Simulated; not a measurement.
## Electronic structure of EuCl$_{3}$ in real space

The calculation's input:

```
crystal:
  lattice:
    - [4.5231031815, 0.0, 0.0]
    - [0.0, 4.5231031815, 0.0]
    - [0.0, 0.0, 4.5231031815]
  atoms:
    - { symbol: Eu, position: [0.0, 0.0, 0.0], spin: 7.26 }
    - { symbol: Cl, position: [0.0, 0.5, 0.5], spin: -0.23 }
    - { symbol: Cl, position: [0.5, 0.0, 0.5], spin: -0.23 }
    - { symbol: Cl, position: [0.5, 0.5, 0.0], spin: -0.23 }
basis:
  ecutwfc: 420
kpoints:
  mp_grid: { grid: [10, 10, 10] }
hamiltonian:
  xc: pbe
scf:
  occupations: { method: gaussian, width: 0.1 }
output:
  forces: true
  stress: true
  eigenvalues: true
  populations: true
  write_density: true
  write_potential: true
  elf: true
  volumetric_format: npy
magnetization:
  spin_polarized: true
relax:
  adjacent_minimum: "off"
  f_tol: 0.01
  max_steps: 80
  cell: { stress_tol: 0.05 }
```

Command:

```sh
dft run input.yaml --threads 1 --pin off --max-ram 2048MiB --backend cpu --events-out ev --progress --plain --runs-dir out
```

Below, planes, directions and counts refer to the conventional cell (a = 4.52 Å, b = 4.52 Å, c = 4.52 Å, α = 90.00°, β = 90.00°, γ = 90.00°).

The fields are those of the relaxed geometry.

Space group Pm-3m; a structure generated by program, which may or may not match a known phase; no Hubbard U on the f states and no spin–orbit coupling; spin-polarised.

All numbers below come from DFT PBE, scalar-relativistic, plane waves, PAW.

Core electrons are frozen (PAW), and the valence fields are smoothed inside the atomic spheres.

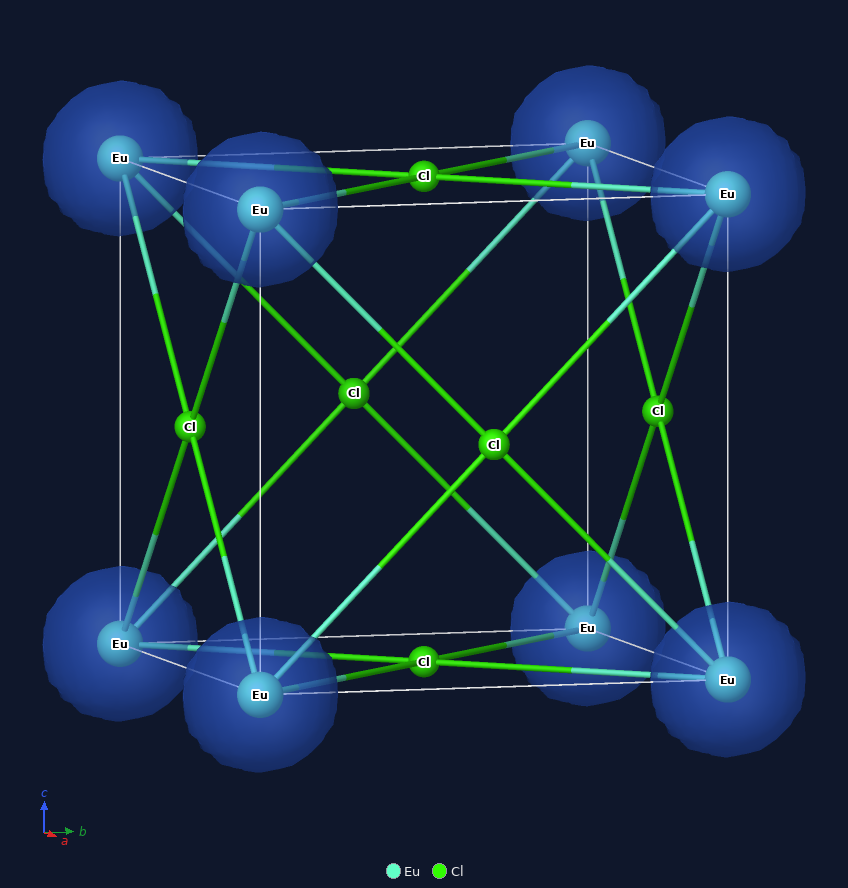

Figure 1. Isosurface of the magnetisation density (up minus down) at +0.8 e/Å³ (blue), seen slightly off an axis. Sticks mark near contacts.

**Describe the spin distribution.**

The largest spin moments sit on Eu: +6.6 μB in one cell of 4 atoms, with smaller moments on Cl (up to −0.22 μB): parallel main moments, as the calculation's own cell holds one site of this kind. The cell of the calculation (4 atoms) carries 6.0 μB of net spin moment.

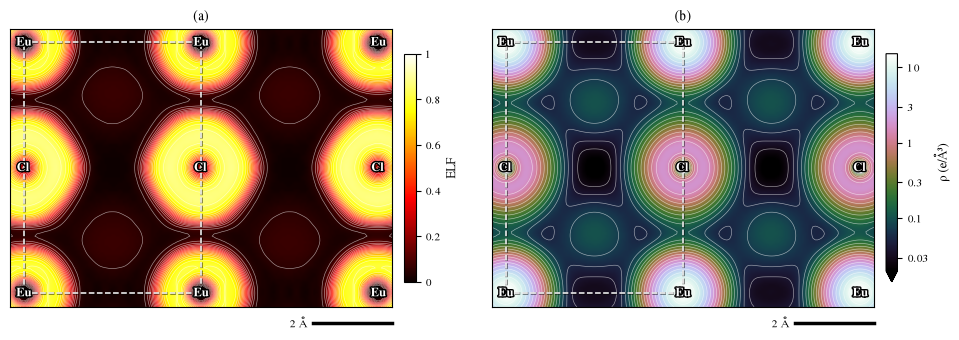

Figure 2. (a) ELF; (b) valence charge density (pseudo) on the (101) plane of the conventional cell.

**Interpret the plot.**

Atoms in the plane: Eu and Cl. Eu–Cl (3.19 Å): the density is about 0.11 e/Å³ at the midpoint; the ELF is about 0.10 at the midpoint: no shared electron pair shows on this line. Between the atoms the lowest density in this plane is 0.02 e/Å³. The features right at Eu lie inside the PAW spheres, where the map follows smoothed inner orbitals and isn't to be read closely.

**Does the calculation give a band gap?**

It has no gap at the Fermi level in this calculation; for some compounds with open d or f shells that is a failure of the functional, or of the magnetic order tried, and not a property.

The PBE cell relaxation behind this (4 atoms in its input) took 2.4 min (wall time) on one thread of Arm Neoverse N1, with a peak memory of 0.52 GiB. The host was shared, and the program was a development build.
